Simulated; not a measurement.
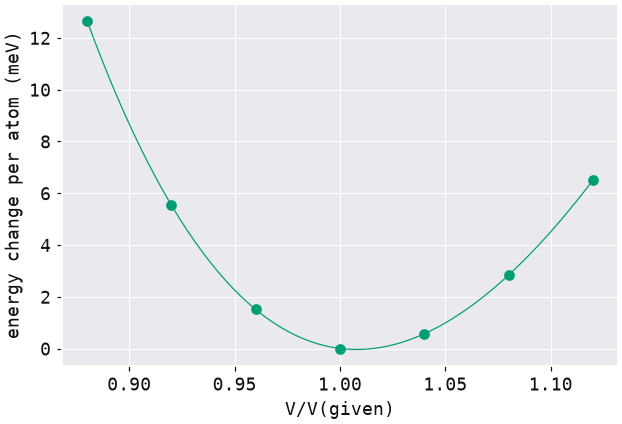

The plot gives the computed energy change per atom against V/V(given) for Cs, space group Fm-3m (No. 225).

The given structure:
```xyz
1
Lattice="0.0000 3.9632 3.9632 3.9632 0.0000 3.9632 3.9632 3.9632 0.0000" Properties=species:S:1:pos:R:3 pbc="T T T"
Cs    0.0000    0.0000    0.0000
```

How it was computed, with an electronic-structure code: plane-wave DFT, scalar-relativistic PAW made under PBE with cores redone for the functional, no dispersion; the given relaxed cell is scaled uniformly, energy at zero smearing counts from the unscaled cell, pressure at the given Fermi-Dirac smearing is positive in compression. Level: BLYP, no spin polarisation.

```
       setting   value
   wave cutoff  420 eV
smearing width  0.1 eV
        k mesh   8×8×8
```

V(given) is 124.50 Å³/atom.

From this curve and the settings, what does the calculation give for the pressure at the same points?

The pressure falls from 0.28 GPa at V/V(given) 0.88 to −0.13 GPa at 1.12, and changes sign near 1.01.

```csv
V/V(given),pressure (GPa)
0.88,0.28
0.92,0.17
0.96,0.09
1.00,0.01
1.04,-0.04
1.08,-0.09
1.12,-0.13
```

Run times: 7 timed runs behind this (BLYP equation of state) took 0.82 to 1.4 s of wall time each (median 0.96 s), on 2 threads (processor not recorded). The program was a development build.
